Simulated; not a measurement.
System: AlGaN2 (ordered alloy on wurtzite lattice), space group P3m1, 4 atoms in the cell, relaxed with r2SCAN; a = 3.143 Å, c = 5.093 Å (hexagonal axes). Starting point: HSE06, built-in PAW set, no spin polarisation, no spin-orbit coupling, 6×6×4 k mesh, 420 eV cutoff, fixed occupations. Many-body step: G0W0 with empty bands 163, screening cutoff 140 eV and frequency treatment contour deformation.

In HSE06 the smallest gap over these k points is 4.21 eV, with direct gaps of 4.21 eV at Γ, 6.63 eV at A and 7.40 eV at L.

Question: What does G0W0 give?

Answer: Over the k points that were corrected, the smallest gap goes from 4.21 eV in HSE06 (direct at Γ) to 4.88 eV in G0W0 (direct at Γ), a change of +0.67 eV (+16 %). Counted from the valence top, the lowest empty level moves by +0.67 eV at Γ, +0.70 eV at A and +0.56 eV at L; over the 16 points that were corrected the shifts run from +0.42 to +0.71 eV: a spread of 0.29 eV on a mean of 0.62 eV, so one scissor shift doesn't describe this level. Only two empty levels a point were corrected, so a higher one could drop under them. The top filled level also moves against the valence top, by −0.17 eV at K. Down to 2.9 eV under the top, the filled levels drop by about 0.06 eV more for each eV of depth, so the valence band is stretched by about 6 %.

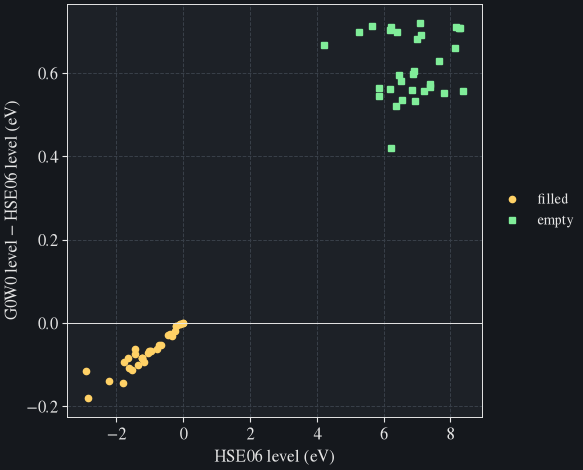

Change of each level from HSE06 to G0W0 against its HSE06 energy, both sets counted from their own valence top. Levels over 8 eV under the top or 5 eV above the conduction bottom aren't drawn.

| k point | HSE06 direct gap (eV) | G0W0 direct gap (eV) |
| --- | --- | --- |
| Γ | 4.21 | 4.88 |
| A | 6.63 | 7.34 |
| L | 7.40 | 8.07 |

The filled d shell of Ga makes GW gaps converge slowly, so they lie under their value at the basis limit. The k mesh is thin for GW. The PAW data sets were made with another functional. The cell was built by a generator and needn't be a form met in nature. Bands, cutoffs and mesh are finite, so these values aren't at the basis limit.

Timing: the run behind this (4 atoms in its input) took 4.6 min (wall time) on 2 threads of Arm Neoverse V2, with a peak memory of 1.4 GiB. Launch command: `dft run input.yaml --threads 2 --pin off --max-ram 3686MiB --backend cpu --events-out ev --progress --plain --runs-dir out`. The host was shared, and the program was a development build.
